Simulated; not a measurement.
## Band-structure calculation, with input and output: ZnCdS2 (part 1 of 2)

The run: band-structure calculation of ZnCdS2 (R3m, 4 atoms in the cell). Method and program: DFT, PBE with spin-orbit coupling, plane waves, PAW.

The structure was built on a prototype by a generator; it need not be a known phase. The geometry comes from this level: r2SCAN.

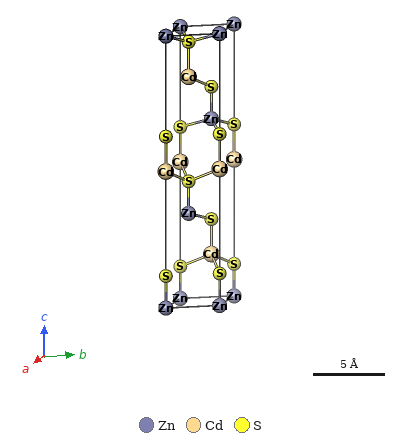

*The input geometry (ball-and-stick view of the cell 3 times as large as that of the calculation, set on its symmetry axes, seen slightly off an axis).*

The input
```yaml
crystal:
  lattice:
    - [1.9835785157, 1.14521959, 6.5659182919]
    - [-1.9835785157, 1.14521959, 6.5659182919]
    - [0.0, -2.29043918, 6.5659182919]
  atoms:
    - { symbol: Zn, position: [1.0002128676, 0.0002128676, 0.0002128676] }
    - { symbol: Cd, position: [0.4979952497, 0.4979952497, 0.4979952497] }
    - { symbol: S, position: [0.3694370196, 0.3694370196, 0.3694370196] }
    - { symbol: S, position: [0.8823548631, 0.8823548631, 0.8823548631] }
kpoints:
  mp_grid: { grid: [8, 8, 8] }
  band_path:
    path:
      - [0.0, 0.0, 0.0]
      - [-0.5, -0.5, -0.5]
      - [-0.5, -0.1869479452, -0.8130520548]
      - [-0.1869479452, 0.1869479452, -0.5]
      - [0.0, 0.0, -0.5]
      - [0.0, 0.3434739726, -0.3434739726]
      - [-0.3434739726, 0.0, -0.6565260274]
      - [-0.5, 0.0, -0.5]
    npoints: 1
hamiltonian:
  xc: pbe
scf:
  occupations: { method: fixed }
  n_extra_bands: 10
magnetization:
  noncollinear: true
  spin_orbit: true
output:
  forces: true
  stress: true
  eigenvalues: true
  write_density: true
  write_potential: true
  elf: true
  volumetric_format: npy
```

Run on 2 threads of Intel Xeon @ 2.50GHz (Skylake/Cascade Lake), 189 GiB of memory available, shared host.

Run as:
```bash
dft run input.yaml --threads 2 --pin off --max-ram 2211MiB --backend cpu --events-out ev --progress --plain --runs-dir out
```

The program's output
```
basis.fft_grid_basis auto: the FFT boxes are laid along the combinations [[1, -1, 0], [0, 1, 0], [0, -1, 1]] of the cell's own vectors, 3.967, 6.954 and 3.967 Å long. The dense box has 27×48×27 points. Along the cell's own vectors, as sized, it would have 48×48×48, 3.16 times as many. Of the 6 symmetry operations that the crystal satisfies within crystal.symmetry.tolerance (time reversal apart; of a slab, those that keep its plane) the dense box along the cell's own vectors carries 6, and the one as laid loses 4 of those. basis.fft_grid_basis: typed keeps the cell's own vectors: state it where this run's energies or levels are differenced outside the engine with another run's, or held beside a run that keeps those vectors. Those combinations have planes normal to reciprocal vector 3, as the cell's own vectors have. Each planar average written beside output.write_density, output.write_potential has a row for each plane of the box: 27. The volumetric files lie along those combinations, not along the cell's own vectors: a cube or XSF file states them, and fields.json those of NumPy files.
scf.n_extra_bands = 10 over 44 filled bands (N_el = 44.0): the run solves 54 bands
Engine: dft, x86_64-unknown-linux-gnu
Pseudopotentials: kind: paw_fr
Pseudopotential: Zn, paw_fr, valence charge 12, recommended cutoff 420 eV (normal), Zn.paw#standard-fr
Pseudopotential: Cd, paw_fr, valence charge 20, recommended cutoff 420 eV (normal), Cd.paw#standard-fr
Pseudopotential: S, paw_fr, valence charge 6, recommended cutoff 420 eV (normal), S.paw#standard-fr
Functional definition: PBE
  parameter kappa = 0.804
  parameter beta = 0.06672455060314922
  exchange = pbe_x(kappa = kappa, mu = beta*pi^2/3)
  correlation = pbe_c(beta = beta)
non-collinear run that drives no moment, with spin-orbit: no starting moment large enough to seed its density (crystal.atoms[].spin), no starting occupations that ask for one, no magnetisation constraint and no magnetic field, so the semilocal B_xc is pinned to zero
Crystal: 4 atoms, lattice volume = 89.492 Å³
Basis set: ecut = 420 eV, 1767 PW (Γ), FFT grids on a1−a2, a2, −a2+a3, exchange–correlation on 54×96×54 points (8 copies of the dense FFT grid, shifted against one another)
Bands: 54, of which v1, the nominal top of the filled ones, is band 44 counted from 1 (43 counted from 0)
Symmetry: 6 space group operations + 6 with time reversal
Magnetic group: BNS 160.66 (UNI 1296), of the structure as read, at distance tolerance 4.5e-5 Å
k-points: 65 of 512 (time reversal used)
Projection manifold: j_resolved (fully-relativistic pseudo-atomic orbitals)
Non-local potential: Zn, projectors of the file, l = 0: 2, l = 1: 4, l = 2: 6, l = 3: 2
Non-local potential: Cd, projectors of the file, l = 0: 3, l = 1: 4, l = 2: 4, l = 3: 2
Non-local potential: S, projectors of the file, l = 0: 2, l = 1: 4, l = 2: 4
PAW form: soft (Blöchl's): semilocal exchange-correlation on the pseudo side does not see the compensation charge
PAW one-centre angular grid: Zn, 590 points (default); XC on 64 Gauss nodes
PAW one-centre angular grid: Cd, 590 points (default); XC on 64 Gauss nodes
PAW one-centre angular grid: S, 110 points (default); XC on 64 Gauss nodes
Initial density: superposition of atomic densities (chi_scale 0.1, normalization cell, long waves kept (reshape's long-wave potential 0.07 eV rms))
Initial wavefunctions: pseudopotential atomic-orbital guess
Functional: x = pbe(κ = 0.804, μ = 0.2195149727645171), c = pbe(β = 0.06672455060314922)
SCF iter   1: F=—  HF=-13383.421500 eV  |F-HF|=—  |Δ(HF+E_count)|=         —  Δρ=3.42e-2  dr2=8.93e-1  dr2_m=0.00e0 (ungated)  ethr=3.10e-3  |M|=0.00e0 ∫|m|=0.00e0 μB  |m|>n=0.0e0 m-floor=0.0e0 τ_xc=0.0e0  β_m=0.30  ⟨swp⟩=6.0  Hψ=14716  notcnv=0  defer=367
preconditioner: auto → Resta (q_TF=auto, 2.424 Å⁻¹)  ε∞=5.2  [insulator: Δε(μ)=1.601 eV  Ē_g=11.551 eV  n_scr=22 (ndim 8)  ℏωp=23.6 eV  f_vac=0.018  ε∞_Penn≈5.2]
spin=Noncollinear: Resta preconditioning applied to the charge; magnetization (m_x, m_y, m_z) channels mix plain (no charge-response kernel on spin).
SCF iter   2: F=—  HF=-13383.270737 eV  |F-HF|=—  |Δ(HF+E_count)|=   1.51e-1  Δρ=2.21e-2  dr2=3.99e-1  dr2_m=0.00e0 (ungated)  ethr=2.03e-3  |M|=0.00e0 ∫|m|=0.00e0 μB  |m|>n=0.0e0 m-floor=0.0e0 τ_xc=0.0e0  β_m=0.56  ⟨swp⟩=1.6  Hψ=4194  notcnv=0  defer=388
SCF iter   3: F=—  HF=-13383.191310 eV  |F-HF|=—  |Δ(HF+E_count)|=   7.94e-2  Δρ=6.20e-3  dr2=2.90e-2  dr2_m=0.00e0 (ungated)  ethr=9.07e-4  |M|=0.00e0 ∫|m|=0.00e0 μB  |m|>n=0.0e0 m-floor=0.0e0 τ_xc=0.0e0  β_m=0.64  ⟨swp⟩=3.0  Hψ=5744  notcnv=0  defer=390
SCF iter   4: F=—  HF=-13383.194256 eV  |F-HF|=—  |Δ(HF+E_count)|=   2.95e-3  Δρ=3.54e-3  dr2=8.04e-3  dr2_m=0.00e0 (ungated)  ethr=6.60e-5  |M|=0.00e0 ∫|m|=0.00e0 μB  |m|>n=0.0e0 m-floor=0.0e0 τ_xc=0.0e0  β_m=0.56  ⟨swp⟩=2.2  Hψ=5817  notcnv=0  defer=390
SCF iter   5: F=—  HF=-13383.192547 eV  |F-HF|=—  |Δ(HF+E_count)|=   1.71e-3  Δρ=1.02e-3  dr2=1.05e-3  dr2_m=0.00e0 (ungated)  ethr=1.83e-5  |M|=0.00e0 ∫|m|=0.00e0 μB  |m|>n=0.0e0 m-floor=0.0e0 τ_xc=0.0e0  β_m=0.78  ⟨swp⟩=2.9  Hψ=5067  notcnv=0  defer=390
SCF iter   6: F=—  HF=-13383.193800 eV  |F-HF|=—  |Δ(HF+E_count)|=   1.25e-3  Δρ=3.15e-4  dr2=9.22e-5  dr2_m=0.00e0 (ungated)  ethr=2.38e-6  |M|=0.00e0 ∫|m|=0.00e0 μB  |m|>n=0.0e0 m-floor=0.0e0 τ_xc=0.0e0  β_m=0.89  ⟨swp⟩=2.4  Hψ=5882  notcnv=0  defer=390
SCF iter   7: F=—  HF=-13383.193953 eV  |F-HF|=—  |Δ(HF+E_count)|=   1.53e-4  Δρ=9.67e-5  dr2=9.84e-6  dr2_m=0.00e0 (ungated)  ethr=2.10e-7  |M|=0.00e0 ∫|m|=0.00e0 μB  |m|>n=0.0e0 m-floor=0.0e0 τ_xc=0.0e0  β_m=0.89  ⟨swp⟩=2.0  Hψ=5888  notcnv=0  defer=390
SCF iter   8: F=—  HF=-13383.193965 eV  |F-HF|=—  |Δ(HF+E_count)|=   1.15e-5  Δρ=2.19e-5  dr2=4.24e-7  dr2_m=0.00e0 (ungated)  ethr=2.24e-8  |M|=0.00e0 ∫|m|=0.00e0 μB  |m|>n=0.0e0 m-floor=0.0e0 τ_xc=0.0e0  β_m=0.94  ⟨swp⟩=2.0  Hψ=5478  notcnv=0  defer=390
SCF iter   9: F=-13383.193966 eV  HF=-13383.193966 eV  |F-HF|=7.27e-8  |Δ(HF+E_count)|=   1.23e-6  Δρ=8.88e-6  dr2=6.92e-8  dr2_m=0.00e0 (ungated)  ethr=2.27e-10  |M|=0.00e0 ∫|m|=0.00e0 μB  |m|>n=0.0e0 m-floor=0.0e0 τ_xc=0.0e0  ⟨swp⟩=17.4  Hψ=29851  notcnv=0
SCF 1 converged in 9 iterations: F = -13383.193966 eV  dr2 = 6.92e-8
  greatest PAW one-centre occupation: 1.000 electrons in one spin orbital (limit 2), on the Cd atom at site 1 (counted from 0), in its partial waves of l = 0
NSCF: frozen V_eff on 8 k-points
SCF converged after 9 iterations
Magnetization: |M| = 0.0000 μB,  M = (+0.0000, +0.0000, +0.0000) μB
Absolute magnetization: 0.0000 μB (∫|m|)
  site 0: m = (+0.0000, +0.0000, +0.0000) μB, |m| = 0.0000 μB  (R = 0.96 Å)
  site 1: m = (+0.0000, +0.0000, +0.0000) μB, |m| = 0.0000 μB  (R = 1.03 Å)
  site 2: m = (+0.0000, +0.0000, +0.0000) μB, |m| = 0.0000 μB  (R = 0.99 Å)
  site 3: m = (+0.0000, +0.0000, +0.0000) μB, |m| = 0.0000 μB  (R = 0.96 Å)
Free energy (F): -13383.193966 eV
Harris-Foulkes:  -13383.193966 eV  (|F-HF|=7.27e-8)
Internal energy: -13383.193966 eV  (E = F + TS)
E sigma→0 (E₀):  -13383.193966 eV
Fermi energy:    6.456630 eV
--- Per-component energies (eV) ---
  E_band       = -505.697450
  E_kinetic    = 849.913853
  E_local      = -6147.539217  (includes V_loc(G=0)·N_el)
  E_nonlocal   = 703.531543
  E_hartree    = 2742.214025
  E_xc         = -508.075828
  E_vxc        = -448.391310  (∫ρ·V_xc dr)
  E_paw        = -7114.557174  (= ΣΔE_a)
  E_vpaw       = -947.653597  (= ΣTr[D̂ρ^β])
  E_aug_tail   = -0.000341  (compensation charges beyond the density's cutoff)
  E_ewald      = -3908.680827
  E_smearing   = -0.000000  (= −TS)
  E_closure    = -0.000000  (closes the sum)
  Σ components = -13383.193966   (vs F -13383.193966, Δ=0.00e0)
--- Forces (eV/Å), atoms counted from 1 ---
  atom   1  Zn    -0.00000000    -0.00000000     0.03375993
  atom   2  Cd     0.00000000     0.00000000    -0.01629938
  atom   3  S      0.00000000     0.00000000     0.02652094
  atom   4  S      0.00000000     0.00000000    -0.04400100
  max |Σ_I F_I| component: 1.95e-5 eV/Å
--- Stress (GPa, compression-positive) ---
        1.705050       0.000000       0.000000
        0.000000       1.705050      -0.000000
        0.000000      -0.000000       1.712695
  P = ⅓ Tr σ = 1.7076 GPa (17.076 kbar)
--- Band table (eV; the first three rows and the last of 65) ---
  k-point 0: bands = ["-94.9044", "-94.9044", "-60.0238", "-60.0238", "-54.2103", "-54.2103", "-54.2043", "-54.2043", "-6.3452", "-6.3452", "-5.6384", "-5.6384", "-1.5956", "-1.5956", "-1.4409", "-1.4409", "-0.9999", "-0.9999", "-0.7226", "-0.7226", "-0.7193", "-0.7193", "0.0368", "0.0368", "0.2008", "0.2008", "0.3995", "0.3995", "0.6038", "0.6038", "0.6358", "0.6358", "1.5067", "1.5067", "5.4554", "5.4554", "5.4952", "5.4952", "6.2473", "6.2473", "6.4215", "6.4215", "6.4566", "6.4566", "7.7807", "7.7807", "9.5861", "9.5861", "12.5189", "12.5189", "12.7142", "12.7142", "12.7435", "12.7435"]
  k-point 1: bands = ["-94.9044", "-94.9044", "-60.0238", "-60.0238", "-54.2104", "-54.2104", "-54.2043", "-54.2043", "-6.2633", "-6.2629", "-5.6066", "-5.6066", "-1.5697", "-1.5664", "-1.4662", "-1.3860", "-0.9915", "-0.9564", "-0.7424", "-0.7330", "-0.7129", "-0.6876", "0.0508", "0.0531", "0.1650", "0.2504", "0.3833", "0.4265", "0.5823", "0.5937", "0.6243", "0.6599", "1.6492", "1.6638", "4.7868", "4.7979", "5.3323", "5.3408", "5.5581", "5.5778", "6.1375", "6.1587", "6.2420", "6.2484", "8.6161", "8.6217", "10.1772", "10.1777", "12.2887", "12.3246", "12.7332", "12.8097", "12.9859", "13.0393"]
  k-point 2: bands = ["-94.9044", "-94.9044", "-60.0239", "-60.0239", "-54.2106", "-54.2106", "-54.2044", "-54.2043", "-6.0475", "-6.0467", "-5.5382", "-5.5380", "-1.5184", "-1.5172", "-1.4128", "-1.3150", "-0.9371", "-0.9021", "-0.7320", "-0.7230", "-0.6855", "-0.6468", "0.0828", "0.0985", "0.1574", "0.3142", "0.3879", "0.4548", "0.5568", "0.5936", "0.6409", "0.6866", "1.9730", "2.0091", "3.7238", "3.7310", "4.2954", "4.3218", "5.0249", "5.0369", "5.6798", "5.7131", "5.8055", "5.8148", "9.6842", "9.6946", "10.8061", "10.8242", "11.8635", "11.9079", "12.5036", "12.5322", "13.5110", "13.5735"]
  k-point 64: bands = ["-94.9044", "-94.9044", "-60.0238", "-60.0238", "-54.2103", "-54.2103", "-54.2043", "-54.2043", "-6.1592", "-6.1592", "-5.8519", "-5.8519", "-1.5943", "-1.5943", "-1.5017", "-1.5017", "-1.0397", "-1.0397", "-0.7551", "-0.7551", "-0.7111", "-0.7111", "0.0260", "0.0260", "0.0794", "0.0794", "0.2856", "0.2856", "0.5429", "0.5429", "0.5979", "0.5979", "3.5385", "3.5385", "3.7059", "3.7059", "5.6506", "5.6506", "5.6885", "5.6885", "6.1677", "6.1677", "6.2104", "6.2104", "9.1232", "9.1232", "9.7578", "9.7578", "11.9989", "11.9989", "12.9170", "12.9170", "13.0000", "13.0000"]
```

Cost: the run behind this (4 atoms in its input) took 1.7 min of wall time on 2 threads of Intel Xeon at 2.5 GHz (Skylake/Cascade Lake). The machine was shared with other jobs. The program was a development build.
